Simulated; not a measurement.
MoSe2

Input file:

```
crystal:
  lattice:
    - [1.6250428592, 0.9382189322, 6.4181408445]
    - [-1.6250428592, 0.9382189322, 6.4181408445]
    - [0.0, -1.8764378644, 6.4181408445]
  atoms:
    - { symbol: Mo, position: [-3.42744e-05, -3.42744e-05, -3.42744e-05] }
    - { symbol: Se, position: [0.4201571154, 0.4201571154, 0.4201571154] }
    - { symbol: Se, position: [0.2465438256, 0.2465438256, 0.2465438256] }
kpoints:
  mp_grid: { grid: [10, 10, 10] }
  band_path:
    path:
      - [0.0, 0.0, 0.0]
      - [-0.5, -0.5, -0.5]
      - [-0.5, -0.1809128536, -0.8190871464]
      - [-0.1809128536, 0.1809128536, -0.5]
      - [0.0, 0.0, -0.5]
      - [0.0, 0.3404564268, -0.3404564268]
      - [-0.3404564268, 0.0, -0.6595435732]
      - [-0.5, 0.0, -0.5]
      - [-0.1628215682, 0.1628215682, -0.5]
      - [0.0, 0.1875, -0.190104]
    npoints: 1
hamiltonian:
  xc: r2scan
scf:
  occupations: { method: fixed }
  n_extra_bands: 4
output:
  forces: true
  stress: true
  eigenvalues: true
  write_density: true
  write_potential: true
  elf: true
  volumetric_format: npy
```

Command:

```sh
dft run input.yaml --threads 4 --pin off --max-ram 3686MiB --backend cpu --events-out ev --progress --plain --runs-dir out
```

Below, planes, directions and counts refer to the conventional cell (a = 3.25 Å, b = 3.25 Å, c = 19.25 Å, α = 90.00°, β = 90.00°, γ = 120.00°).

Space group R3m; started from the 3R (MoS2) bulk prototype, which need not be the ambient phase; changed on purpose from its base cell (hydrostatic strain -1.8%); computed pressure about 5 GPa in this cell; computed without spin polarisation.

Level of theory: DFT, r2SCAN, plane waves, PAW.

> What will maps of the valence pseudo-density and electron localisation function show?

Mo–Se (2.51 Å): the density is about 0.55 e/Å³ at the midpoint; the ELF is about 0.50 at the midpoint.

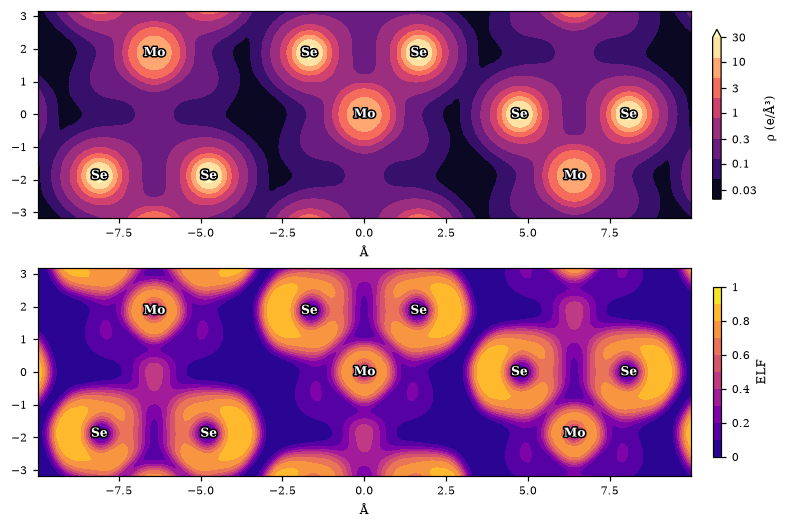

Computed valence pseudo-density and electron localisation function on the (110) plane of the conventional cell, in this order. 

The density is the valence pseudo-density of a PAW calculation; it isn't the true density close to the nuclei.

Time and hardware: the r2SCAN single point behind this (3 atoms in its input) took 14 s of wall time on 4 threads of Arm Neoverse V2. The host was shared, and the program was a development build.
